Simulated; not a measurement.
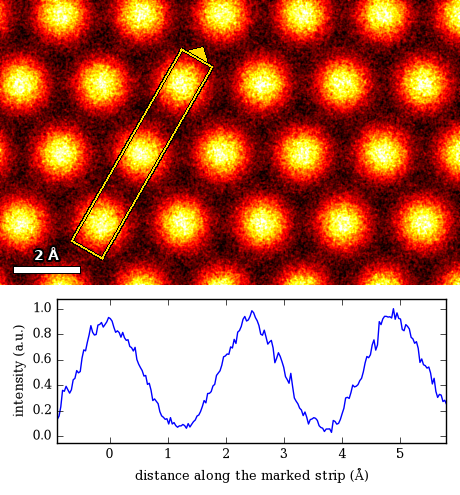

Integrated-DPC-like image of Ru (Im-3m, No. 229) along [111]. Simulated as the projected potential of neutral atoms (B = 0.5 Å²) blurred by a 1.21 Å probe, the thin-sample limit of integrated differential phase contrast. Shot noise was added. Model: the input geometry of an electronic-structure calculation (not necessarily at equilibrium); the starting structure was generated, so it need not be a known form of this composition.

```yaml
crystal:
  lattice:
    - [3.00003, 0.00000, 0.00000]
    - [0.00000, 3.00003, 0.00000]
    - [0.00000, 0.00000, 3.00003]
  atoms:
    - { symbol: Ru, position: [0.00000, 0.00000, 0.00000] }
    - { symbol: Ru, position: [0.50000, 0.50000, 0.50000] }
```

The curve is the intensity along the marked strip, in the direction of its arrowhead, with zero distance at the first column. Brightness is counted from the darkest point of the image.

Q: List the columns that the line crosses, with their positions.

A:
| position (Å) | atoms per repeat along the beam | height (% of the highest) |
| --- | --- | --- |
| 0.0 | 1 Ru | 100 |
| 2.4 | 1 Ru | 100 |
| 4.9 | 1 Ru | 100 |

The PBE single point behind this took 0.32 s of wall time on 4 threads (processor not recorded). The program was a development build.
